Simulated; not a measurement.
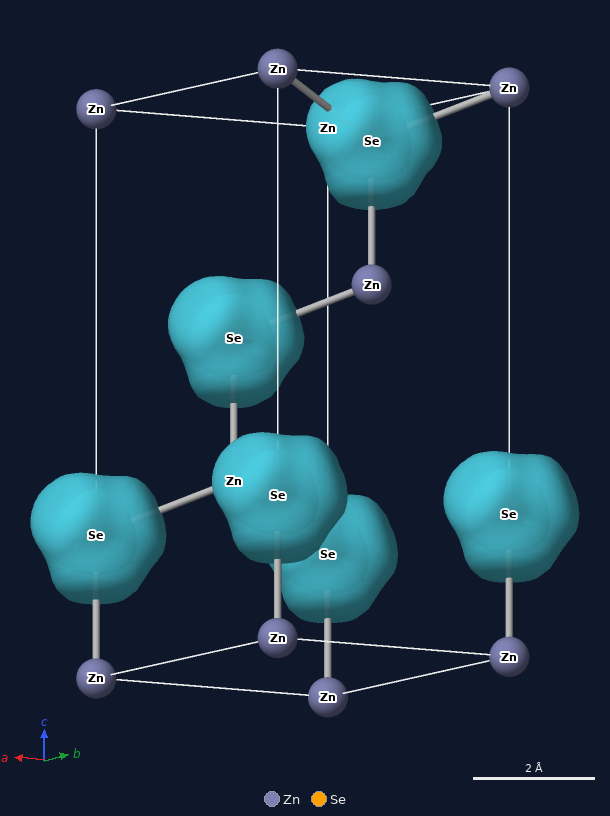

Figure 1: ZnSe. Isosurface of the electron localisation function at 0.75 (cyan), seen at an oblique angle. Core shells and regions of very low density are left out. Sticks mark near contacts.

Space group R3m; started from the zincblende prototype, which need not be the ambient phase; changed on purpose from its base cell (epitaxial 111 strain +1.0%).

Method: DFT, r2SCAN with spin-orbit coupling, plane waves, PAW.

Identify the bonds, lone pairs and shells in this picture.

The surface consists of three regions wrapped around Se (the valence shell of each), counted in one cell of 6 atoms. Regions shared between cells count once. Along the contacts the grid gives the following. Zn–Se (2.46 Å): the ELF is about 0.60 at the midpoint.

Timing: the run behind this (2 atoms in its input) took 5.7 s of wall time on one NVIDIA H100 GPU, with 2 threads of AMD EPYC 7R13 (Zen 3). The host was shared, and the program was a development build.
